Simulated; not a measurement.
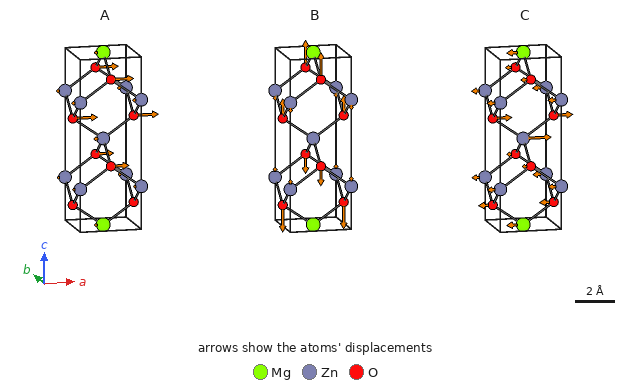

Modes of crystalline MgZn$_{3}$O$_{4}$ (a generated structure), space group P-4m2 (No. 115), at the zone centre (one member of each degenerate set). Displacements are drawn as orange arrows; their common scale and sign are arbitrary. The picture is a ball-and-stick view of the cell of the calculation, seen slightly off an axis.

Level of theory: DFT PBE, scalar-relativistic, plane waves, PAW.

Frequencies are those without the non-analytic (LO–TO) term.

Give the symmetry species and the selection rules of each.

Answer. A is E, infrared- and Raman-active by symmetry (368 cm⁻¹). B is A₁, Raman-active by symmetry (524 cm⁻¹). C is E, infrared- and Raman-active by symmetry (111 cm⁻¹).

Timing: the PBE phonon run behind this needed 25 min on one thread of Intel Xeon 6975P-C (Granite Rapids), with a peak memory of 2.1 GiB. The host was shared with other jobs. The program was a development build.
